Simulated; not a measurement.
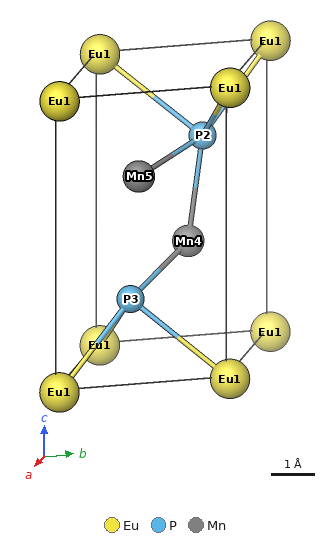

**Figure 1.** The structure (ball-and-stick view of the cell of the calculation, set on other vectors, seen slightly off an axis; atoms are numbered from 1 in the order of the input).

## EuMn$_{2}$P$_{2}$: one change and its effect

System: EuMn$_{2}$P$_{2}$ (P1, 5 atoms in the cell).
Method of run 1: DFT, PBE, plane waves, PAW, spin-polarised.

The structure is a deliberately distorted cell. Text and figures count atoms from 1; the logs count them from 0 in places.

Input file, run 1:
```yaml
crystal:
  lattice:
    - [2.088277, 3.637732, 0.000784]
    - [-2.104057, 3.646843, 0.005412]
    - [-0.007858, 0.006074, 7.122417]
  atoms:
    - { symbol: Eu, position: [0.033395, 0.984817, 0.010582], spin: 6.6 }
    - { symbol: P, position: [0.396462, 0.297192, 0.270582] }
    - { symbol: P, position: [0.654304, 0.716717, 0.749598] }
    - { symbol: Mn, position: [0.351264, 0.247173, 0.636556], spin: 3.3 }
    - { symbol: Mn, position: [0.702034, 0.718103, 0.330574], spin: -3.3 }
kpoints:
  mp_grid: { grid: [5, 5, 3], shift: [0.5, 0.5, 0.0] }
magnetization:
  spin_polarized: true
scf:
  occupations: { method: tetrahedron }
hamiltonian:
  pseudopotentials: { kind: paw }
  xc: pbe
basis:
  ecutwfc: 420
output:
  forces: true
  stress: true
  eigenvalues: true
  write_density: true
  write_potential: true
  elf: true
  volumetric_format: npy
```

Launched with:
```bash
dft run input.yaml --threads 1 --pin off --max-ram 2560MiB --backend cpu --events-out ev --progress --plain --runs-dir out
```

Hardware: 1 thread of Intel Xeon (Granite Rapids), 16 GiB of memory available, shared host.

Output, shortened to warnings, some set-up lines, iterations and results (run 1):
```
Warning: output.forces, output.stress, relax.cell or npt_langevin: where a Kohn–Sham band that disperses or a degenerate level is filled in part under the method tetrahedron, the forces or the stress that this run publishes need not agree with its energy (scf.occupations.method in the input reference, under Limitations); prefer a smearing scheme for the forces or the stress
Basis set: ecut = 420 eV, 2063 PW (Γ), exchange–correlation on 60×60×96 points (8 copies of the dense FFT grid, shifted against one another)
Symmetry: 1 space group operations
k-points: 38 of 75 (time reversal used)
Initial density: superposition of atomic densities (chi_scale 0.1, normalization cell)
[...]
SCF iter   1: F=—  HF=-18075.100081 eV  |F-HF|=—  |Δ(HF+E_count)|=         —  Δρ=1.93e-1 (↑1.93e-1 ↓1.57e-1)  dr2=4.46e0  dr2_m=3.00e1  M=7.273 μB ∫|m|=14.670 μB  β_m=1.00  …
SCF iter   2: F=—  HF=-18068.057918 eV  |F-HF|=—  |Δ(HF+E_count)|=    7.04e0  Δρ=2.18e-2 (↑2.16e-2 ↓2.18e-2)  dr2=1.99e0  dr2_m=1.53e-1  M=6.817 μB ∫|m|=14.668 μB  β_m=0.30  …
SCF iter   3: F=—  HF=-18072.550702 eV  |F-HF|=—  |Δ(HF+E_count)|=    4.49e0  Δρ=3.28e-2 (↑3.28e-2 ↓1.83e-2)  dr2=2.03e0  dr2_m=3.99e-1  M=7.135 μB ∫|m|=15.133 μB  β_m=1.00  …
SCF iter   4: F=—  HF=-18074.521119 eV  |F-HF|=—  |Δ(HF+E_count)|=    1.97e0  Δρ=6.64e-2 (↑6.64e-2 ↓8.89e-3)  dr2=6.22e0  dr2_m=1.08e0  M=6.703 μB ∫|m|=14.030 μB  β_m=0.30  …
SCF iter   5: F=—  HF=-18075.978656 eV  |F-HF|=—  |Δ(HF+E_count)|=    1.46e0  Δρ=1.97e-2 (↑1.97e-2 ↓5.57e-3)  dr2=4.40e-1  dr2_m=1.35e-1  M=7.037 μB ∫|m|=15.135 μB  β_m=1.00  …
[... 11 lines ...]
SCF iter  17: F=—  HF=-18077.348333 eV  |F-HF|=—  |Δ(HF+E_count)|=   1.41e-5  Δρ=2.35e-4 (↑2.35e-4 ↓9.74e-5)  dr2=9.53e-5  dr2_m=1.36e-5  M=6.947 μB ∫|m|=15.181 μB  β_m=0.51  …
SCF iter  18: F=—  HF=-18077.348336 eV  |F-HF|=—  |Δ(HF+E_count)|=   3.12e-6  Δρ=1.07e-4 (↑1.07e-4 ↓3.07e-5)  dr2=1.67e-5  dr2_m=2.90e-6  M=6.945 μB ∫|m|=15.179 μB  β_m=0.76  …
SCF iter  19: F=—  HF=-18077.348336 eV  |F-HF|=—  |Δ(HF+E_count)|=   2.54e-7  Δρ=3.55e-5 (↑3.55e-5 ↓5.23e-6)  dr2=1.65e-6  dr2_m=3.14e-7  M=6.945 μB ∫|m|=15.178 μB  β_m=0.88  …
SCF iter  20: F=-18077.348332 eV  HF=-18077.348332 eV  |F-HF|=1.15e-8  |Δ(HF+E_count)|=   3.71e-6  Δρ=1.98e-6 (↑1.84e-6 ↓1.98e-6)  dr2=1.81e-8  dr2_m=4.01e-10  M=6.944 μB …
SCF 1 converged in 20 iterations: F = -18077.348332 eV  dr2 = 1.81e-8
this state was not tested for a lower state beside it, because cold or Methfessel-Paxton smearing, or corrected tetrahedra, fill the levels in a way that the test cannot read (fill_not_monotonic; see scf.lower_state_search)
SCF converged after 20 iterations
Magnetization: 6.9445 μB (31.9722 up, 25.0278 down)
Absolute magnetization: 15.1790 μB (∫|ρ↑−ρ↓|, with the PAW one-centre terms)
Spin contamination: 4.1041 ħ² per cell (⟨S²⟩ above its minimum at these occupations)
Per-site moments (μB) at R_I (Å): [(6.634812965772943, 1.2072698554005903), (-0.018660018320569762, 0.8871093799301909), (-0.026914410195825675, 0.8643780405174817), (3.3559044897422696, 0.8643780405174817), (-3.3578617864829265, 0.8871093799301909)]
Free energy (F): -18077.348332 eV
Harris-Foulkes:  -18077.348332 eV  (|F-HF|=1.15e-8)
Internal energy: -18077.348363 eV  (E = F + TS)
E sigma→0 (E₀):  -18077.348332 eV
Entropy (-TS):   0.000031 eV (0.006 meV/atom)
Fermi energy:    9.874828 eV
--- Per-component energies (eV) ---
  E_band       = -632.944035
  E_kinetic    = 1098.071225
  E_local      = -7195.602670  (includes V_loc(G=0)·N_el)
  E_nonlocal   = 1027.922766
  E_hartree    = 2945.078436
  E_xc         = -526.382953
  E_vxc        = -613.501464  (∫ρ·V_xc dr)
  E_paw        = -10130.012575  (= ΣΔE_a)
  E_vpaw       = -839.987792  (= ΣTr[D̂ρ^β])
  E_aug_tail   = -0.000013  (compensation charges beyond the density's cutoff)
  E_ewald      = -5296.422579
  E_smearing   = 0.000031  (= −TS)
  E_closure    = 0.000000  (closes the sum)
  Σ components = -18077.348332   (vs F -18077.348332, Δ=0.00e0)
--- Forces (eV/Å), atoms counted from 1 ---
  atom   1  Eu    -0.15389989     0.16786681    -0.20535093
  atom   2  P     -2.34824536     1.03843299     0.21949736
  atom   3  P      3.16695646    -1.38263293     0.16603794
  atom   4  Mn    -2.91939383     1.66330564    -1.69178902
  atom   5  Mn     2.25460069    -1.48699355     1.51162284
  max |Σ_I F_I| component: 2.10e-5 eV/Å
--- Stress (GPa, compression-positive) ---
        4.361193      -4.648143       3.151422
       -4.648143      -2.336377      -2.229884
        3.151423      -2.229884      -6.721563
  P = ⅓ Tr σ = -1.5656 GPa (-15.656 kbar)
```

For run 2 the input was changed thus:
```diff
-  occupations: { method: tetrahedron }
+  occupations: { method: fermi_dirac, width: 0.1455 }
```

What does this change do to the results?

The energy of run 2 (smearing taken to zero) is 1.4 meV per atom higher, which measures how much it depends on this numerical setting. The net moment of the cell goes from 6.94 to 6.87 μB. The pressure goes from −1.57 to −2.29 GPa. The largest force goes from 3.762 to 3.592 eV/Å. The SCF takes 17 iterations against 20.

Output, shortened to warnings, some set-up lines, iterations and results (run 2):
```
Basis set: ecut = 420 eV, 2063 PW (Γ), exchange–correlation on 60×60×96 points (8 copies of the dense FFT grid, shifted against one another)
Symmetry: 1 space group operations
k-points: 38 of 75 (time reversal used)
Initial density: superposition of atomic densities (chi_scale 0.1, normalization cell)
[...]
SCF iter   1: F=—  HF=-18076.920158 eV  |F-HF|=—  |Δ(HF+E_count)|=         —  Δρ=4.33e-2 (↑4.25e-2 ↓4.33e-2)  dr2=3.11e0  dr2_m=1.48e0  M=6.806 μB ∫|m|=14.742 μB  β_m=0.30  …
SCF iter   2: F=—  HF=-18076.765350 eV  |F-HF|=—  |Δ(HF+E_count)|=   1.55e-1  Δρ=3.19e-2 (↑3.19e-2 ↓3.19e-2)  dr2=1.58e0  dr2_m=8.24e-1  M=6.788 μB ∫|m|=14.789 μB  β_m=0.65  …
SCF iter   3: F=—  HF=-18077.483088 eV  |F-HF|=—  |Δ(HF+E_count)|=   7.18e-1  Δρ=1.51e-2 (↑1.51e-2 ↓1.03e-2)  dr2=3.16e-1  dr2_m=8.69e-2  M=6.847 μB ∫|m|=14.739 μB  β_m=0.56  …
SCF iter   4: F=—  HF=-18077.446708 eV  |F-HF|=—  |Δ(HF+E_count)|=   3.64e-2  Δρ=5.60e-3 (↑5.60e-3 ↓5.01e-3)  dr2=1.21e-1  dr2_m=1.29e-2  M=6.830 μB ∫|m|=14.765 μB  β_m=0.78  …
SCF iter   5: F=—  HF=-18077.489454 eV  |F-HF|=—  |Δ(HF+E_count)|=         —  Δρ=4.16e-3 (↑4.16e-3 ↓2.43e-3)  dr2=5.01e-2  dr2_m=2.96e-3  M=6.868 μB ∫|m|=14.825 μB  β_m=0.78  …
[... 8 lines ...]
SCF iter  14: F=—  HF=-18077.499935 eV  |F-HF|=—  |Δ(HF+E_count)|=   2.52e-7  Δρ=8.11e-6 (↑7.76e-6 ↓8.11e-6)  dr2=2.67e-7  dr2_m=2.16e-8  M=6.871 μB ∫|m|=14.886 μB  β_m=0.87  …
SCF iter  15: F=—  HF=-18077.499935 eV  |F-HF|=—  |Δ(HF+E_count)|=   3.54e-8  Δρ=2.09e-6 (↑2.09e-6 ↓1.73e-6)  dr2=3.84e-8  dr2_m=6.57e-10  M=6.872 μB ∫|m|=14.886 μB  β_m=0.93 …
SCF iter  16: F=—  HF=-18077.499935 eV  |F-HF|=—  |Δ(HF+E_count)|=   1.44e-9  Δρ=1.68e-6 (↑1.68e-6 ↓1.05e-6)  dr2=9.00e-9  dr2_m=6.27e-10  M=6.872 μB ∫|m|=14.886 μB  β_m=0.97 …
SCF iter  17: F=-18077.499935 eV  HF=-18077.499935 eV  |F-HF|=7.18e-9  |Δ(HF+E_count)|=   2.75e-9  Δρ=1.75e-6 (↑1.75e-6 ↓7.41e-7)  dr2=8.40e-9  dr2_m=8.28e-10  M=6.872 μB …
SCF 1 converged in 17 iterations: F = -18077.499935 eV  dr2 = 8.40e-9
  Residual-converged pass: ⟨swp⟩=1.1  Hψ=3666  notcnv=0  max |occ|·‖R‖ = 7.1e-9 eV (tolerance 1.0e-8 eV)  dr2=8.40e-9  dr2_m=8.28e-10  dr2_onsite=1.50e-9  max |Δocc| = 1.0e-12
SCF converged after 17 iterations
Magnetization: 6.8715 μB (31.9358 up, 25.0642 down)
Absolute magnetization: 14.8879 μB (∫|ρ↑−ρ↓|, with the PAW one-centre terms)
Spin contamination: 3.9880 ħ² per cell (⟨S²⟩ above its minimum at these occupations)
Per-site moments (μB) at R_I (Å): [(6.594722530640888, 1.2072698554005903), (-0.006062912836293682, 0.8871093799301909), (-0.03999580956004037, 0.8643780405174817), (3.2764111092519355, 0.8643780405174817), (-3.269170112211738, 0.8871093799301909)]
Free energy (F): -18077.499935 eV
Harris-Foulkes:  -18077.499935 eV  (|F-HF|=7.18e-9)
Internal energy: -18077.182677 eV  (E = F + TS)
E sigma→0 (E₀):  -18077.341306 eV
Entropy (-TS):   -0.317258 eV (-63.452 meV/atom)
Fermi energy:    9.796251 eV
--- Per-component energies (eV) ---
  E_band       = -633.997607
  E_kinetic    = 1098.921588
  E_local      = -7193.230696  (includes V_loc(G=0)·N_el)
  E_nonlocal   = 1025.343858
  E_hartree    = 2943.507589
  E_xc         = -526.636671
  E_vxc        = -613.818806  (∫ρ·V_xc dr)
  E_paw        = -10128.665753  (= ΣΔE_a)
  E_vpaw       = -838.227024  (= ΣTr[D̂ρ^β])
  E_aug_tail   = -0.000013  (compensation charges beyond the density's cutoff)
  E_ewald      = -5296.422579
  E_smearing   = -0.317258  (= −TS)
  E_closure    = -0.000000  (closes the sum)
  Σ components = -18077.499935   (vs F -18077.499935, Δ=0.00e0)
--- Forces (eV/Å), atoms counted from 1 ---
  atom   1  Eu    -0.15408714     0.17017035    -0.27253347
  atom   2  P     -2.29316962     1.00889593     0.27041722
  atom   3  P      3.06602047    -1.34022101     0.10789098
  atom   4  Mn    -2.79659574     1.62020237    -1.56839903
  atom   5  Mn     2.17781667    -1.45903746     1.46260687
  max |Σ_I F_I| component: 1.74e-5 eV/Å
--- Stress (GPa, compression-positive) ---
        3.017220      -4.442306       3.058677
       -4.442305      -3.356931      -2.274953
        3.058677      -2.274953      -6.523531
  P = ⅓ Tr σ = -2.2877 GPa (-22.877 kbar)
```

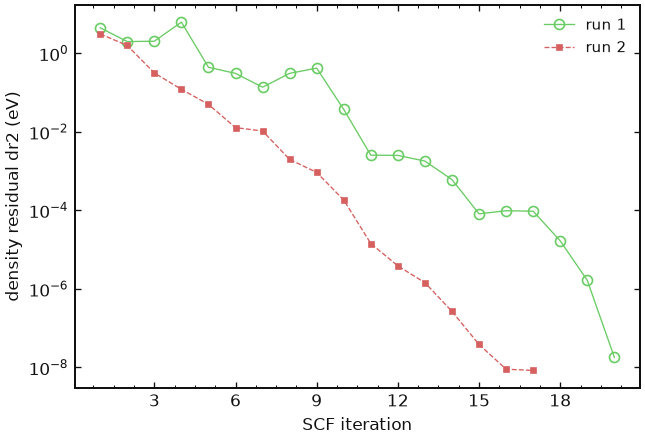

**Figure 2.** Convergence of the two runs: density residual dr2 against the SCF iteration. Run 1 takes 20 iterations in all, and run 2 takes 17.

The two runs side by side:

| quantity | run 1 | run 2 |
| --- | --- | --- |
| outcome | converged | converged |
| free energy per atom (eV) | −3615.4697 | −3615.5000 |
| energy per atom, smearing taken to zero (eV) | −3615.4697 | −3615.4683 |
| net moment of the cell (μB) | 6.94 | 6.87 |
| absolute moment of the cell (μB) | 15.18 | 14.89 |
| pressure (GPa) | −1.57 | −2.29 |
| largest force (eV/Å) | 3.762 | 3.592 |
| SCF iterations | 20 | 17 |
| irreducible k-points | 38 | 38 |
| plane waves at Γ | 2063 | 2063 |
| wall time (shared host) | 30 s | 36 s |

For run 1: Warnings: no lower state was ruled out; forces and stress from tetrahedron occupations may miss the slope of the energy.
